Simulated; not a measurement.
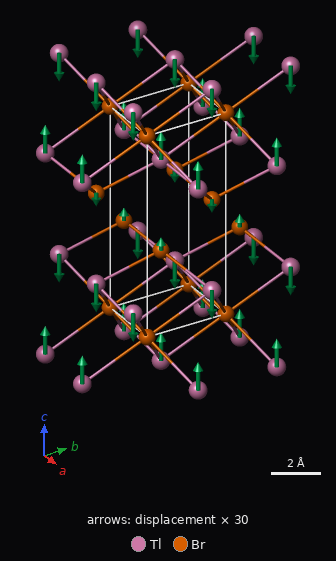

A relaxation of solid Tl$_{2}$Br$_{3}$ (built on the A-type sesquioxide_164 type). The starting structure is drawn; green arrows show the displacements (the part carried along by the change of the cell is left out), magnified 30 times.

A ball-and-stick model of the cell of the calculation, seen slightly off an axis.

Case: A-type sesquioxide type (P-3m1, No. 164).

Method: DFT PBE, scalar-relativistic, plane waves, PAW. (plane-wave cutoff 420 eV; k-point mesh 12 × 12 × 6; occupations gaussian; smearing width 0.1 eV; no spin polarisation; cell and atoms relaxed; force threshold 0.01 eV/Å; at most 80 steps)

Question: Which element moves most?

Answer: Thallium: up to 0.041 Å, against 0.019 Å for bromine.

Question: Describe the change and its energy.

Answer: The largest moves relative to the cell, 0.041 Å, are those of Tl atoms. Largest moves by element: Tl 0.041 Å, Br 0.019 Å. The drawn cell changes as follows: a = b 4.920 → 4.756 Å (−3.3 %), c 8.676 → 9.563 Å (+10.2 %); the volume changes by +3.0 %. Near-neighbour distances that change, for instance: Br–Tl 3.088 → 3.080 Å. Among the angles between lasting bonds that change: Br–Tl–Br 105.6° → 101.1°, Tl–Br–Tl 105.6° → 101.1°. The space group stays P-3m1 (No. 164). Over 4 accepted moves (6 points after the start) the energy falls by 25.0 meV per cell of the calculation. The largest force component goes from 0.016 to 0.0028 eV/Å. The pressure goes from 0.10 to 0.00 GPa. The line search rejected the trial step at point 4 of the run, counted from 0. At 1 point the geometry stayed and the basis and grid were re-selected for the new cell (energy shift of 0.6 meV per cell of the calculation at most each time).

Limits of the set-up: an odd number of electrons was run without spin polarisation, which fails if the electron would localise; without a dispersion correction the spacing of layers or molecules that only dispersion holds together is unreliable.

Cost: a run of the PBE cell relaxation behind this (5 atoms in its input) took 3.6 min of wall time on one thread of Arm Neoverse V1, with a peak memory of 0.67 GiB. Command: `dft run input.yaml --threads 1 --pin off --max-ram 2560MiB --backend cpu --events-out ev --progress --plain --runs-dir out`. The host was shared with other jobs. The program was a development build.
